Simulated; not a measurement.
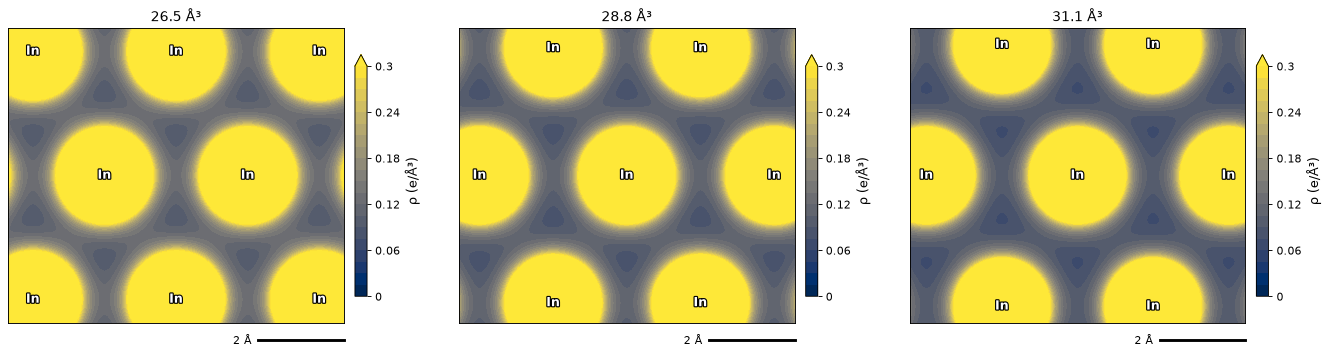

In. The valence pseudo-density of cells scaled evenly to different volumes (given per atom above each panel), on the (111) plane of each (indices in the axes of the cell below), at one length scale and on one colour scale.

A generated structure, not necessarily the stable one; computed without spin polarisation.

The calculation used DFT, RPBE, plane waves (420 eV) with PAW, scalar-relativistic.

The largest cell:

```cif
data_structure
_symmetry_space_group_name_H-M 'P 1'
_symmetry_Int_Tables_number 1
_cell_length_a 3.5722
_cell_length_b 3.5722
_cell_length_c 3.5722
_cell_angle_alpha 60.000
_cell_angle_beta 60.000
_cell_angle_gamma 60.000
_cell_volume 32.23
loop_
_atom_site_label
_atom_site_type_symbol
_atom_site_fract_x
_atom_site_fract_y
_atom_site_fract_z
_atom_site_occupancy
In1 In 0.00000 0.00000 0.00000 1
```

| volume (Å³/atom) | In–In contact in the plane (Å) | ρ at its midpoint (e/Å³) | pressure (GPa) | 
| --- | --- | --- | --- |
| 26.48 | 3.345 | 0.128 | 3.2 | 
| 28.78 | 3.440 | 0.112 | 0.0 | 
| 29.93 | 3.485 | ? | ? | 
| 31.08 | 3.529 | 0.098 | −1.9 | 
| 32.23 | 3.572 | 0.092 | −2.5 | 

Estimate the missing row, and compare with the calculation.

Answer. Over the known rows ln ρ falls by 1.46 per Å of In–In distance (a least-squares line), which gives 0.105 e/Å³ at 3.485 Å; the calculation gives 0.105 e/Å³. For the pressure, a straight line in volume between the neighbouring rows gives −1.0 GPa; the calculation gives −1.0.

Cost: 5 timed runs behind this (RPBE equation of state) needed 0.87 to 0.96 s of wall time each (median 0.92 s), on 2 threads of Arm Neoverse V2. Launch command: `dft run input.yaml --threads 2 --pin off --max-ram 5120MiB --backend cpu --events-out ev --progress --plain --runs-dir out`. The hosts were shared, so the times are rough. The program was a development build.
